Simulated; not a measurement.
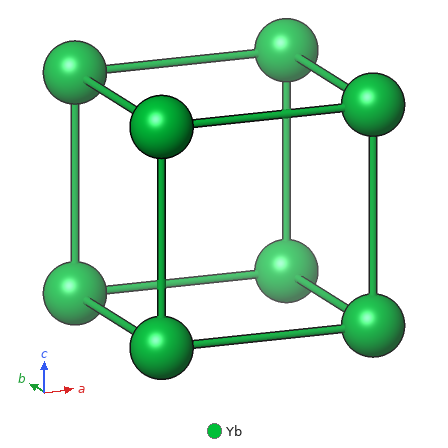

System: Yb, space group Pm-3m (No. 221). The picture shows the conventional cell.

Starting cell:
```
CELL_PARAMETERS angstrom
3.24971 0.00000 0.00000
0.00000 3.24971 0.00000
0.00000 0.00000 3.24971
ATOMIC_POSITIONS crystal
Yb 0.00000 0.00000 0.00000
```

How it was computed, with an electronic-structure code: plane-wave DFT, scalar-relativistic PAW made under PBE with cores redone for the functional, no dispersion; the given relaxed cell is scaled uniformly, energy at zero smearing counts from the unscaled cell, pressure at the given Fermi-Dirac smearing is positive in compression. Level: PBEsol, no spin polarisation.

wave cutoff 420 eV; smearing width 0.1 eV; k mesh 11×11×11.

V(given) is 34.32 Å³/atom; the printed pressures vanish at a volume slightly off the minimum of the energy fit, as a finite basis (Pulay stress) and smearing make them.

What does the calculation give for the energy change per atom and pressure against V/V(given)? The V/V(given) takes the values 0.88, 0.92, 0.96, 1.00, 1.04, 1.08, 1.12.

A third-order Birch–Murnaghan fit gives V0 = 33.79 Å³/atom, B0 = 14.1 GPa and B′ = 4.7. The energy change per atom is 20.33 meV at V/V(given) 0.88 and 21.68 meV at 1.12; the lowest computed point is at V/V(given) 1.00 (0.00 meV), in a single well. The pressure falls from 2.43 GPa at V/V(given) 0.88 to −1.19 GPa at 1.12, and changes sign near 1.01.

| V/V(given) | energy change per atom (meV) | pressure (GPa) |
| --- | --- | --- |
| 0.88 | 20.33 | 2.43 |
| 0.92 | 6.80 | 1.47 |
| 0.96 | 0.58 | 0.70 |
| 1.00 | 0.00 | 0.08 |
| 1.04 | 3.84 | −0.43 |
| 1.08 | 11.29 | −0.84 |
| 1.12 | 21.68 | −1.19 |

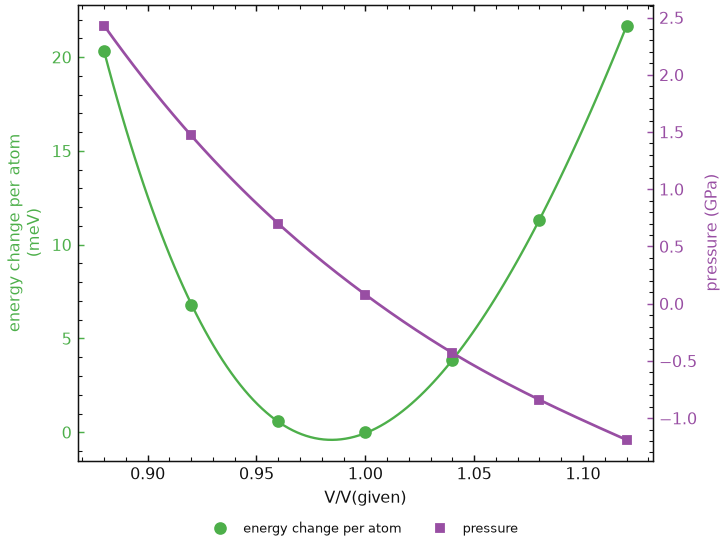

Timing: 7 timed runs behind this (PBEsol equation of state) needed 1.2 to 2.1 s of wall time each (median 1.4 s), on 2 threads of Intel Xeon Platinum 8488C (Sapphire Rapids). Launch command: `dft run input.yaml --threads 2 --pin off --max-ram 5120MiB --backend cpu --events-out ev --progress --plain --runs-dir out`. The hosts were shared with other jobs. The program was a development build.
